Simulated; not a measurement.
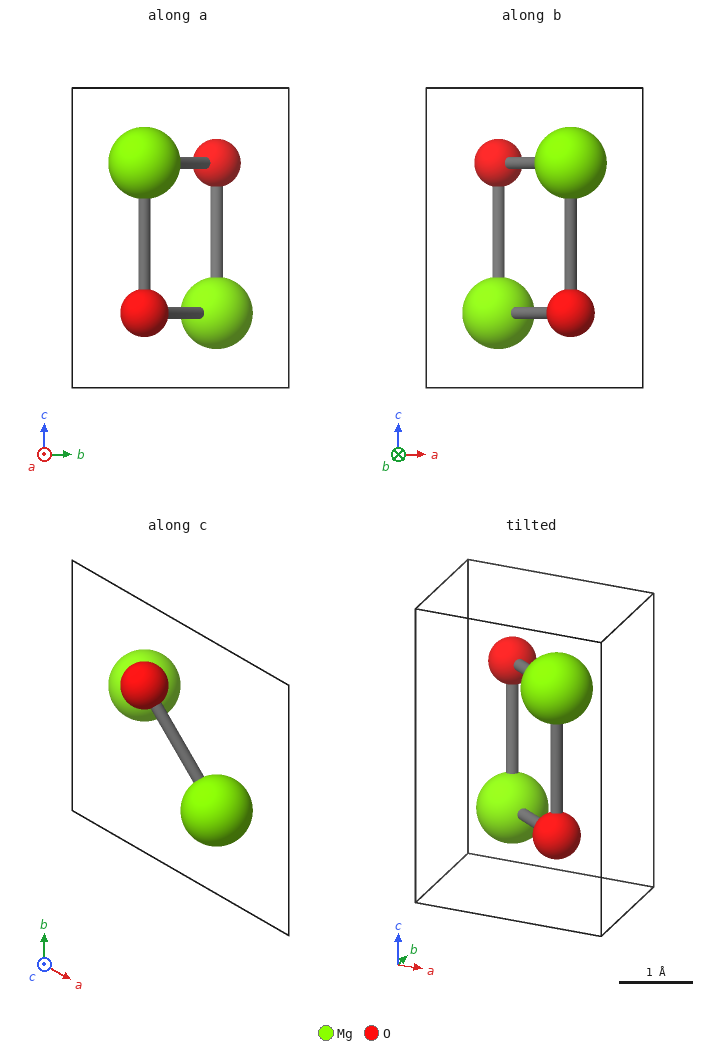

An orthographic ball-and-stick view of the structure, along the a axis, along the b axis, along the c axis and slightly off an axis. The wireframe shows the conventional unit cell.

Lattice parameters: a = 3.451 Å, b = 3.451 Å, c = 4.138 Å, α = 90.00°, β = 90.00°, γ = 120.00°. Put a along x and b in the xy plane.

Q: Set out the cell and atoms as a POSCAR file.

A:
```
Mg O
1.0
     3.451    0.000    0.000
    -1.726    2.989    0.000
     0.000    0.000    4.138
Mg O
2 2
Direct
  0.3333 0.6667 0.2500
  0.6667 0.3333 0.7500
  0.6667 0.3333 0.2500
  0.3333 0.6667 0.7500
```

Provenance: a structure type filled with these elements by a generator (whether the compound takes this form wasn't checked). The structure drawn was relaxed with DFT, LDA, plane waves, PAW.

Timing: the LDA relaxation behind this (4 atoms in its input) took 21 s of wall time on 2 threads (processor not recorded). The program was a development build.
